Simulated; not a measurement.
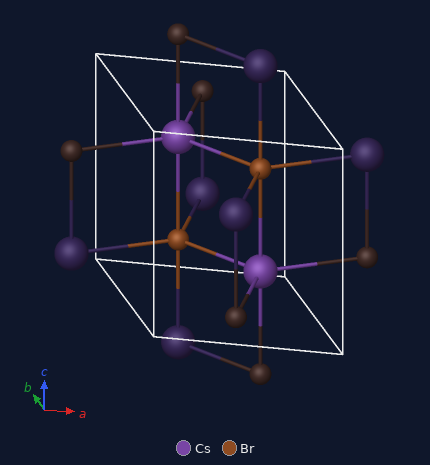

This ball-and-stick model is shown from a general direction. The edges of the conventional unit cell are marked. The first bonded neighbours in the surrounding cells are also shown, in fainter colours.

CsBr, space group P6_3/mmc (No. 194), a = 6.22 Å, b = 6.22 Å, c = 7.26 Å, α = 90.00°, β = 90.00°, γ = 120.00°.

The calculation used DFT, PBE with spin-orbit coupling, plane waves, PAW, with plane waves up to 420 eV, 6×6×4 k-points, no moments seeded, so the run stays non-magnetic, spinor wavefunctions.

### Predict the gap.

An insulator at this level, with a gap of 3.96 eV, indirect; the smallest direct gap is 3.98 eV.

### How far is the cell from zero pressure?

The computed pressure is 0.2 GPa (compressed: it would expand).

Starting structure: a structure type filled with these elements by a generator (whether the compound takes this form wasn't checked). Earlier steps of the study may have refined or changed the cell and positions. An electronic-structure calculation with the program was run on it.

Run time: the run behind this (4 atoms in its input) needed 79 s (wall time) on 2 threads of Arm Neoverse N1, with a peak memory of 0.91 GiB. Launch command: `dft run input.yaml --threads 2 --pin off --max-ram 2211MiB --backend cpu --events-out ev --progress --plain --runs-dir out`. The host was shared with other jobs. The program was a development build.
